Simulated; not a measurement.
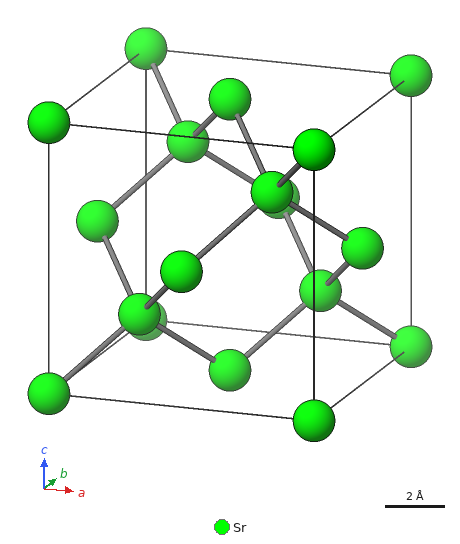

This is solid Sr (a generated structure, set up in Fd-3m). The picture is a ball-and-stick view of the conventional cell (4 times the calculation's cell), seen from a free direction. Lengths and directions refer to the drawn axes.

These are results of DFT, PBE, all-electron PAW with datasets made for the crystal, scalar-relativistic, not measurements. Set-up: plane-wave cutoff 180 eV; k-point mesh 11 × 11 × 11; occupations fermi dirac; smearing width 0.08 eV; no spin polarisation.

The variant: All lengths are scaled by −1.4 % (volume −4.0 %), the atoms keeping their fractional coordinates. No relaxation follows.

Q: What does the calculation give for the changed structure?

A: Energy change: +2.4 meV per atom. The pressure goes from 0.0 to 0.1 GPa. All forces vanish by symmetry. Some distances before and after: Sr–Sr 4.165 → 4.109 Å. The space group stays Fd-3m (No. 227).

The changed structure in the same view:

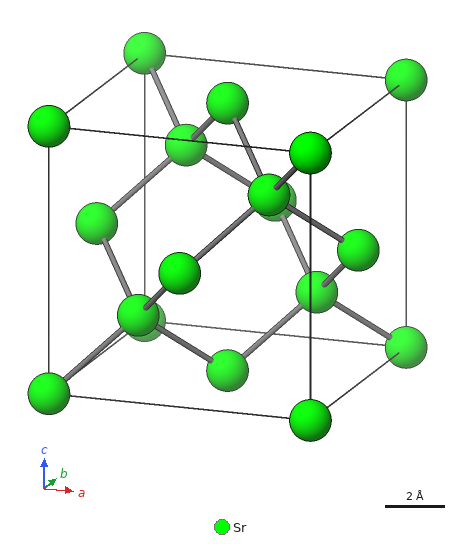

Run times: of two timed runs behind this (inputs of 2 atoms), the shorter took 9.7 s of wall time and the longer 16 s, on one thread (processor not recorded). The program was a development build.
